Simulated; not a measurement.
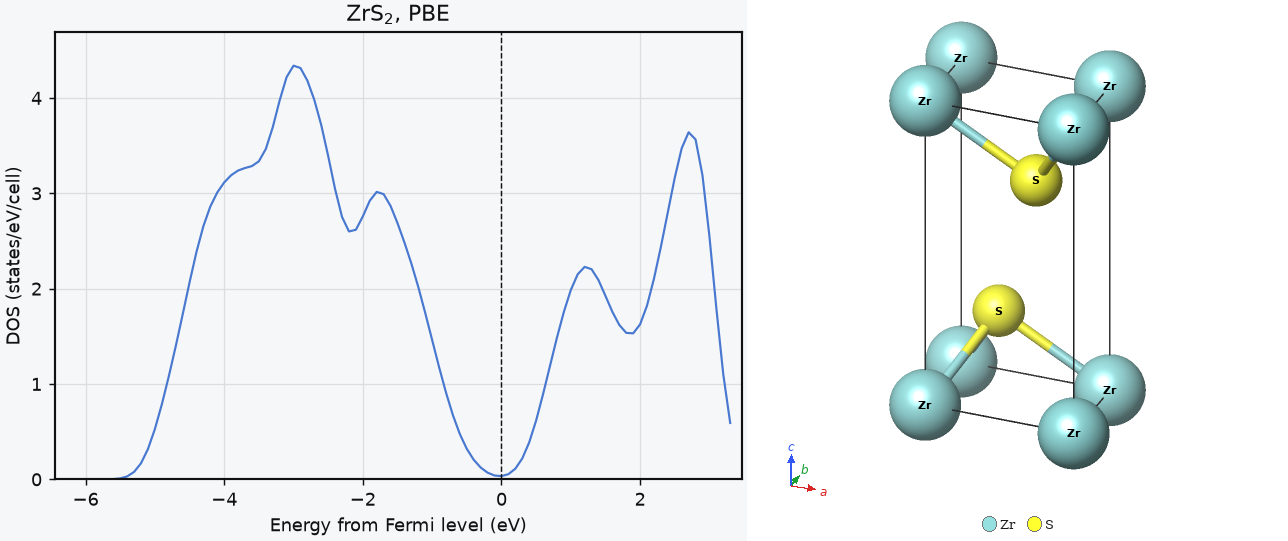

Density of states, beside the structure. Energies are counted from the Fermi level. The DOS curve is built from the levels of the k mesh with Gaussians 0.55 eV wide, which also blur the band edges; ripples of that width can come from the mesh.

Calculation on CdI2-type ZrS₂, space group P-3m1, 3 atoms in the cell, relaxed with r2SCAN+rVV10; a = 3.674 Å, c = 5.857 Å (hexagonal axes).

Method: PBE, built-in PAW set, no spin polarisation, no spin-orbit coupling, 12×12×4 k mesh, 420 eV cutoff.

Question: Metal or insulator, going by the density of states?

Answer: There is a gap; over the k points computed it is 0.88 eV (indirect; the smallest direct gap on the k mesh is 1.50 eV).

Question: Where is the tallest peak of the filled states in the window?

Answer: Within the window shown, the tallest peak of the filled states lies 2.6 eV under the valence-band top, at about 4.3 states per eV and cell.

LDA, GGA and most meta-GGA functionals understate gaps.

Run time: the PBE band structure behind this (3 atoms in its input) took 3.3 s on 2 threads of Arm Neoverse V1. Command: `dft run input.yaml --threads 2 --pin off --max-ram 2211MiB --backend cpu --events-out ev --progress --plain --runs-dir out`. The host was shared, and the program was a development build.
